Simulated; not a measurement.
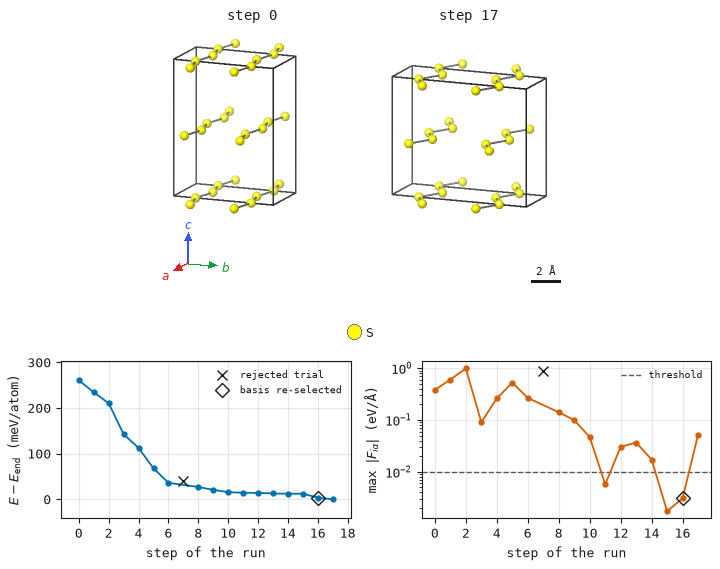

First and last geometry of a relaxation of crystalline S (built on the C_69 type), with the history of the run. A ball-and-stick model of the conventional cell (4 times the calculation's cell), seen slightly off an axis. Lengths and directions refer to the drawn axes.

Case: C type (Fmmm, No. 69).

These are results of DFT PBE, scalar-relativistic, plane waves, PAW, not measurements.

The input:
```yaml
crystal:
  lattice:
    - [0.0, 3.7635402565, 4.8980227298]
    - [2.0622395541, 0.0, 4.8980227298]
    - [2.0622395541, 3.7635402565, 0.0]
  atoms:
    - { symbol: S, position: [0.2206409621, 0.7793590379, 0.2206409621] }
    - { symbol: S, position: [0.7793590379, 0.2206409621, 0.7793590379] }
basis:
  ecutwfc: 420
kpoints:
  mp_grid: { grid: [16, 16, 16] }
hamiltonian:
  xc: pbe
scf:
  occupations: { method: gaussian, width: 0.1 }
output:
  forces: true
  stress: true
  eigenvalues: true
relax:
  adjacent_minimum: "off"
  f_tol: 0.01
  max_steps: 80
  cell: { stress_tol: 0.05 }
```

### Read the history and describe the run.

The run was cut off at its time limit before the relaxation converged, so the last structure is only a point on the way. The largest moves relative to the cell, 0.21 Å, are those of S1 and S2. S1 goes along −b. The volume changes by +3.8 %, with a 4.124 → 3.682 Å (−10.7 %), b 7.527 → 10.134 Å (+34.6 %), c 9.796 → 8.455 Å (−13.7 %). Some distances before and after: S1–S2 2.109 → 2.102 Å. Bond angles that change, for instance: S2–S1–S2 155.8° → 122.3°. The space group stays Fmmm (No. 69). The energy falls by 261 meV per atom in 15 accepted moves (17 points after the start). Largest force component: 0.38 eV/Å at the start, 0.052 eV/Å at the end. The pressure goes from 0.06 to 0.03 GPa. The line search rejected the trial step at point 7 of the run, counted from 0. At 1 point the geometry stayed and the basis and grid were re-selected for the new cell (energy shift of 8.6 meV per atom at most each time).

Run time: the PBE cell relaxation behind this (2 atoms in its input) was stopped at its time limit after 7.4 min of wall time on one thread (processor not recorded). The program was a development build.
